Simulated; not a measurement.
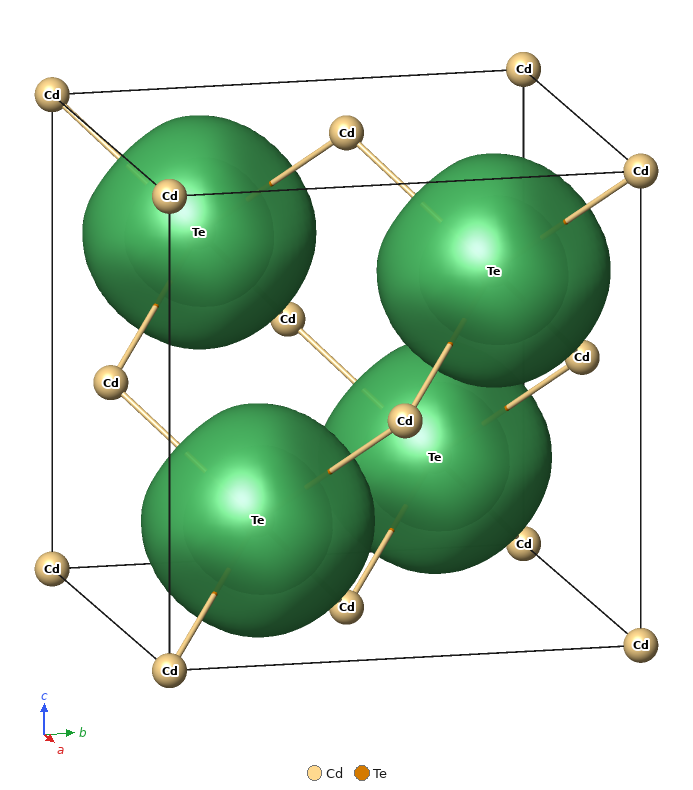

Figure 1: CdTe. Isosurface of the ELF at 0.55 (green), seen slightly off an axis. Core shells and regions of very low density are left out. Sticks mark near contacts.

Space group F-43m; started from the zincblende prototype; changed on purpose from its base cell (volume × 1.040).

Computed with DFT PBE, spin-orbit coupling, plane waves, PAW.

Core electrons are frozen (PAW), and the valence fields are smoothed inside the atomic spheres.

What do the ELF domains correspond to?

Answer. At this value the surface marks out four regions wrapped around Te (the valence shell of each), counted in one cell of 8 atoms. Any copies at cell faces, edges or corners count once.

Values along the shortest contacts:
Cd–Te (2.90 Å): the ELF peaks at about 0.70 in the valence shell of Te, 1.2 Å from its nucleus, and drops to about 0.15 between the two atoms.

The PBE single point with spin-orbit coupling behind this (2 atoms in its input) took 13 s on 4 threads of Arm Neoverse V1, with a peak memory of 0.75 GiB. The host was shared with other jobs. The program was a development build.
